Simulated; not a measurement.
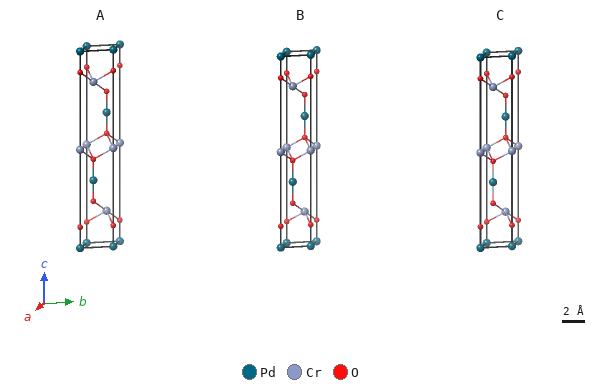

3 geometries from one relaxation of crystalline CrPdO₂ (built on the delafossite type), in shuffled order. Style: ball-and-stick. Shown: the conventional cell (3 times the calculation's cell), slightly off an axis. Lengths and directions refer to the drawn axes.

All numbers below come from DFT PBE, scalar-relativistic, plane waves, PAW. Set-up: plane-wave cutoff 420 eV; k-point mesh 12 × 12 × 12; occupations gaussian; smearing width 0.05 eV; collinear spin; cell and atoms relaxed; force threshold 0.01 eV/Å; at most 60 steps.

Q: Put them in the order of the run, from the start to the converged end.

A: A, C, B. They are steps 0, 1, 8, at +362 meV per atom, +78.1 meV per atom relative to the last. After 6 accepted moves (8 points after the start) the energy has fallen by 362 meV per atom. Largest force component: 2.3 eV/Å at the start, under 0.0001 eV/Å at the end. Pressure: −21.52 GPa at the start and 0.00 GPa at the end. At 2 points the geometry stayed and the basis and grid were re-selected for the new cell (energy shift of 3.7 meV per atom at most each time). The largest moves relative to the cell, 0.097 Å, are those of O atoms. Cr and Pd stay in place. The drawn cell changes as follows: a = b 3.291 → 2.971 Å (−9.7 %), c 18.641 → 18.114 Å (−2.8 %); the volume changes by −20.8 %. Some distances before and after: Cr–O 2.206 → 1.981 Å, O–Pd 1.987 → 2.028 Å. The space group stays R-3m (No. 166).

The PBE cell relaxation behind this (4 atoms in its input) took 2.5 min (wall time) on 2 threads of Arm Neoverse V2, with a peak memory of 0.72 GiB. The command was `dft run input.yaml --threads 2 --pin off --max-ram 2662MiB --backend cpu --events-out ev --progress --plain --runs-dir out`. The host was shared, so the time is rough. The program was a development build.
